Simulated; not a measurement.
**SiO$_{2}$: density, localisation and related maps**

```xyz
24
Lattice="8.7422 0.0000 0.0019 0.0000 5.1458 0.0000 -2.8666 0.0000 8.3547" Properties=species:S:1:pos:R:3 pbc="T T T"
Si    0.7349    1.4160    1.0475
Si    5.1061    3.9888    1.0484
Si   -0.6984    3.7298    5.2248
Si    3.6728    1.1569    5.2258
Si    2.1833    3.9648    0.0017
Si    6.5544    1.3919    0.0027
Si    0.7500    1.1810    4.1790
Si    5.1211    3.7539    4.1800
O     1.0437    2.8918    0.4390
O     5.4148    0.3189    0.4399
O     0.1677    4.8262    4.3960
O     4.5388    2.2533    4.3969
O     3.5093    3.7088    0.9104
O     7.8804    1.1359    0.9113
O     2.0760    1.4370    5.0877
O     6.4471    4.0098    5.0887
O     1.6010    0.3196    0.2187
O     5.9721    2.8924    0.2196
O    -0.3896    2.2540    4.6163
O     3.9815    4.8269    4.6172
O     1.1527    1.3573    2.6155
O     5.5238    3.9302    2.6165
O    -0.2806    3.7885    6.7929
O     4.0905    1.2156    6.7938
```

Space group Cc; a structure generated by program, which may or may not match a known phase; not relaxed (largest force 0.4 eV/Å); computed pressure about −6 GPa in this cell.

Level of theory: DFT LDA, scalar-relativistic, plane waves, PAW.

The density is the valence pseudo-density of a PAW calculation; it isn't the true density close to the nuclei.

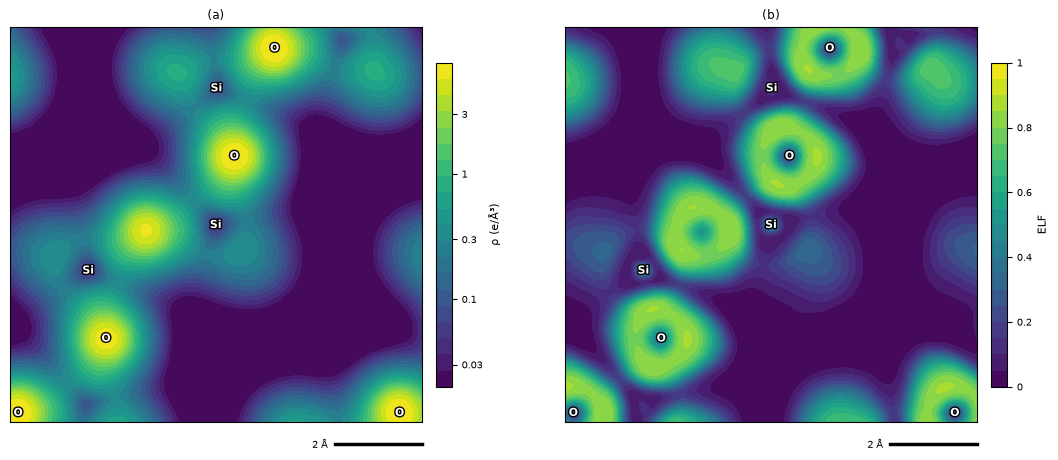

Figure 1. (a) valence pseudo-density; (b) electron localisation function on the (010) plane of the conventional cell.

Question: What do the fields say about this system?

Answer: The plane passes through Si and O nuclei.
Atoms just off the plane (Si, 0.3 Å away and O, 0.3 Å away) can leave unmarked features too.
Si–O (1.62 Å): ρ at the midpoint is about 1.2 e/Å³; the ELF peaks at about 0.85 between the atoms; a shared but strongly polarised pair.
The density dies away to nearly zero in the voids.
The ELF also peaks beside O, away from the bonds: lone-pair regions.

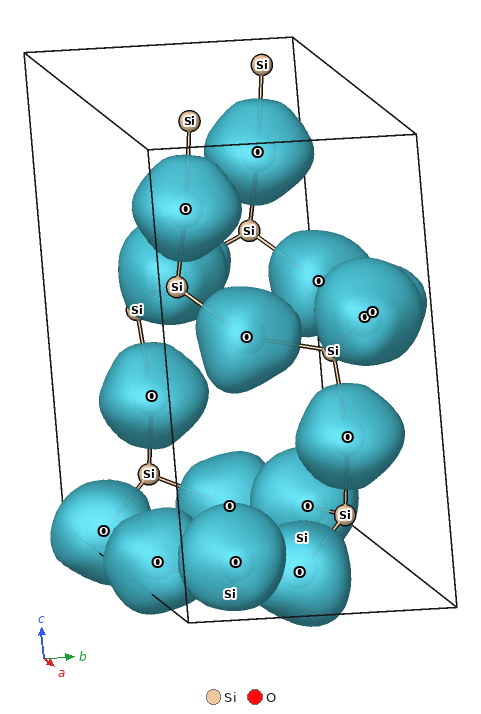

Figure 2. Isosurface of the ELF at 0.65 (cyan), seen slightly off an axis. Core shells and regions of very low density are left out. Sticks mark near contacts.

Question: Where are the electrons localised?

Answer: The surface consists of 16 regions on O in which the atom's valence shell and bonds are merged, counted in one cell of 24 atoms. Any copies at cell faces, edges or corners count once.

Question: Does the calculation make it a metal, or give it a gap?

Answer: It is gapped, with a Kohn–Sham gap of 5.4 eV at the computed k-points, an upper bound to the gap of this method.

Time and hardware: the LDA single point behind this (12 atoms in its input) took 3.1 min of wall time on one thread of Intel Xeon Platinum 8488C (Sapphire Rapids), with a peak memory of 1.1 GiB. The command was `dft run input.yaml --threads 1 --pin off --max-ram 2560MiB --backend cpu --events-out ev --progress --plain --runs-dir out`. The host was shared, and the program was a development build.
